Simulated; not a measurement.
Here is a crystal structure:

```yaml
crystal:
  lattice:
    - [5.55175, 0.00000, 0.00000]
    - [0.00000, 5.81004, 0.00000]
    - [-5.52499, 0.00000, 8.00656]
  atoms:
    - { symbol: Ca, position: [0.72762, 0.94244, 0.24355] }
    - { symbol: Ca, position: [0.27238, 0.44244, 0.25645] }
    - { symbol: Ca, position: [0.27238, 0.05756, 0.75645] }
    - { symbol: Ca, position: [0.72762, 0.55756, 0.74355] }
    - { symbol: Ca, position: [0.50000, 0.00000, 0.50000] }
    - { symbol: Ca, position: [0.50000, 0.50000, 0.00000] }
    - { symbol: W, position: [0.00000, 0.50000, 0.50000] }
    - { symbol: W, position: [0.00000, 0.00000, 0.00000] }
    - { symbol: O, position: [0.76075, 0.22338, 0.42758] }
    - { symbol: O, position: [0.23925, 0.72338, 0.07242] }
    - { symbol: O, position: [0.23925, 0.77662, 0.57242] }
    - { symbol: O, position: [0.76075, 0.27662, 0.92758] }
    - { symbol: O, position: [0.66428, 0.67613, 0.44826] }
    - { symbol: O, position: [0.33572, 0.17613, 0.05174] }
    - { symbol: O, position: [0.33572, 0.32387, 0.55174] }
    - { symbol: O, position: [0.66428, 0.82387, 0.94826] }
    - { symbol: O, position: [0.89186, 0.55453, 0.27479] }
    - { symbol: O, position: [0.10814, 0.05453, 0.22521] }
    - { symbol: O, position: [0.10814, 0.44547, 0.72521] }
    - { symbol: O, position: [0.89186, 0.94547, 0.77479] }
```

Interpret the file: composition, symmetry and coordination.

Answer. The formula is Ca$_{3}$WO$_{6}$. The lattice is primitive monoclinic and the space group P2_1/c (No. 14). The cell comprises 2 formula units: 6 Ca, 2 W, 12 O. Each W is bonded to six O in an octahedral arrangement at 1.93 to 1.94 Å. Ca takes two kinds of site: 4e with seven O at 2.31 to 2.78 Å; 2d with six O in an octahedral arrangement at 2.27 to 2.33 Å. O takes three kinds of site: 4e with three Ca and one W (2.33 to 2.57 Å to Ca, 1.94 Å to W); 4e with four Ca and one W (2.27 to 2.78 Å to Ca, 1.93 Å to W); 4e with three Ca and one W (2.31 to 2.39 Å to Ca, 1.94 Å to W). With all bonds counted the structure is a three-dimensional framework. Leaving out the bonds to Ca, what remains is separate WO6 groups.

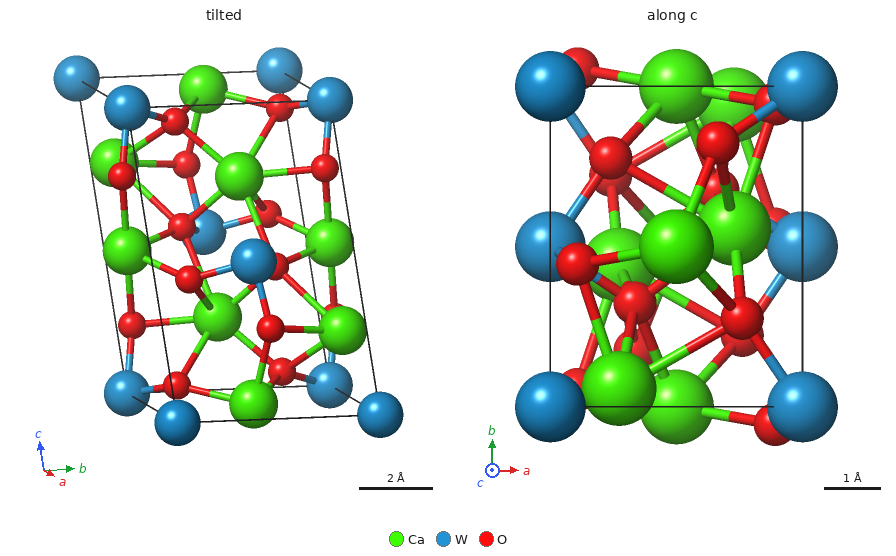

Structure drawing (ball-and-stick), viewed slightly off an axis and along the c axis. Atoms at the boundary of the conventional unit cell (the box) are drawn once for each face, edge or corner they touch. Colours: calcium green, tungsten blue, oxygen red.

The model was built from a structure as deposited in the Crystallography Open Database. Earlier steps of the study may have refined or changed the cell and positions. It was run through an electronic-structure code as a DFT input.

The run behind this (20 atoms in its input) took 96 s on one thread of Intel Xeon 6975P-C (Granite Rapids). Launch command: `dft run input.yaml --threads 1 --pin off --max-ram 3072MiB --backend cpu --events-out ev --progress --plain --runs-dir out`. The host was shared, and the program was a development build.
